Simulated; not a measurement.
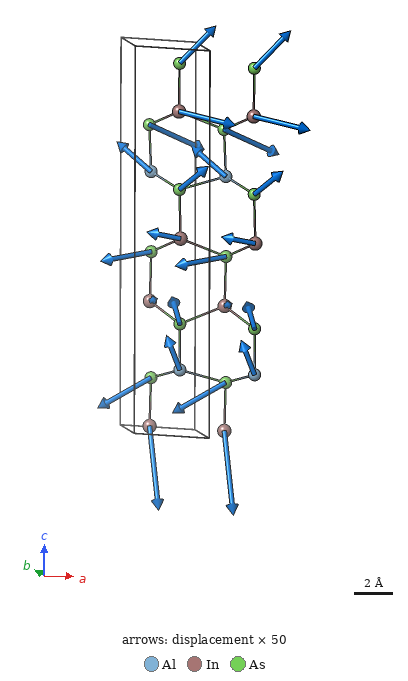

A relaxation of a crystal of AlIn$_{2}$As$_{3}$ (a generated structure, set up in P1) (coarse preliminary run). The starting structure is drawn; blue arrows show the displacements (the part carried along by the change of the cell is left out), 50 times their true length.

A ball-and-stick model of the cell of the calculation, repeated 2 × 1 × 1 with one cell outlined, seen slightly off an axis.

These are results of DFT PBE, scalar-relativistic, plane waves, PAW, not measurements. Settings: plane-wave cutoff 420 eV; k-point mesh 6 × 6 × 1; occupations gaussian; smearing width 0.2 eV; no spin polarisation; cell and atoms relaxed; force threshold 0.025 eV/Å; at most 60 steps.

What did the optimiser do to the structure, and how much energy did it gain?

Over 3 accepted moves (4 points after the start) the energy falls by 22.5 meV per atom. The largest force component goes from 0.81 to 0.0079 eV/Å. Pressure: 0.01 GPa at the start and 0.02 GPa at the end. The SCF was repeated once at an unchanged geometry on a basis and grid sized afresh for the cell, which shifted the energy by less than 0.05 meV per atom at most. An In atom moves most relative to the cell: 0.096 Å along [0 −2 −1]. By element the largest moves are In 0.096 Å, As 0.078 Å, Al 0.052 Å. The drawn cell changes as follows: a 4.228 → 4.253 Å (+0.6 %), b 4.204 → 4.253 Å (+1.2 %), c 21.067 → 21.031 Å (−0.2 %), α 90.8° → 90.0°, β 91.3° → 90.0°, γ 118.0° → 120.0°; the volume changes by −0.3 %. Near-neighbour distances that change, for instance: Al–As 2.451 → 2.563 Å, As–In 2.540 → 2.640 Å, As–In 2.724 → 2.640 Å, Al–As 2.557 → 2.486 Å. Bond angles that change, for instance: As–In–As 116.3° → 111.5°, In–As–In 116.3° → 111.6°, As–Al–As 102.4° → 106.7°. The space group (tolerance 0.01 Å) goes from P1 (No. 1) to P6_3mc (No. 186).

Timing: the PBE cell relaxation behind this (12 atoms in its input) took 98 s of wall time on 4 threads of Arm Neoverse V2, with a peak memory of 1.2 GiB. The command was `dft run input.yaml --threads 4 --pin off --max-ram 8192MiB --backend cpu --events-out ev --progress --plain --runs-dir out`. The host was shared, so the time is rough. The program was a development build.
